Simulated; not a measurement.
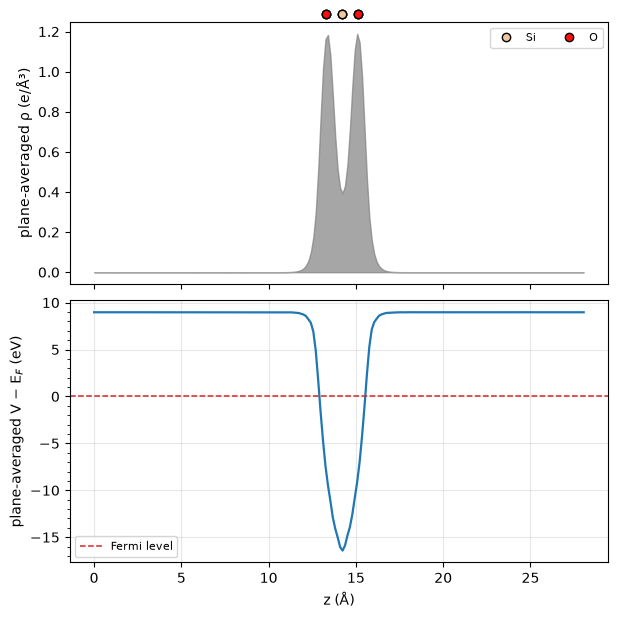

SiO₂. Plane average of the electrostatic potential energy of an electron and of the valence electron density across the slab. Circles mark the heights of the atoms.

A structure generated by program, which may or may not match a known phase.

The calculation used an electronic-structure code, DFT PBE, scalar-relativistic, plane waves, PAW.

Core electrons are frozen (PAW), and the valence fields are smoothed inside the atomic spheres.

```
CELL_PARAMETERS angstrom
4.67361 0.00000 0.00000
-2.33680 4.04748 0.00000
0.00000 0.00000 28.18845
ATOMIC_POSITIONS crystal
Si 0.83333 0.66667 0.30154
Si 0.16667 0.33333 0.30154
Si 0.50000 0.00000 0.30154
O 0.50000 0.33333 0.33403
O 0.16667 0.00000 0.26906
O 0.83333 0.33333 0.26906
O 0.16667 0.66667 0.33403
O 0.83333 0.00000 0.33403
O 0.50000 0.66667 0.26906
```

### How far above the Fermi level of the calculation is the vacuum level?

9.0 eV. The slab has a gap, so where the Fermi level lies in it, or at its edge, is a convention, and this isn't a work function in the metallic sense.

### How thick is the slab, and how wide the vacuum?

The outermost nuclei are 1.8 Å apart, in 3 atomic planes; the rest of the cell's height, 26.4 Å, is vacuum.

Time and hardware: the PBE cell relaxation behind this (9 atoms in its input) needed 2.9 min on one thread of Arm Neoverse N1, with a peak memory of 0.66 GiB. Launch command: `dft run input.yaml --threads 1 --pin off --max-ram 2560MiB --backend cpu --events-out ev --progress --plain --runs-dir out`. The host was shared with other jobs. The program was a development build.
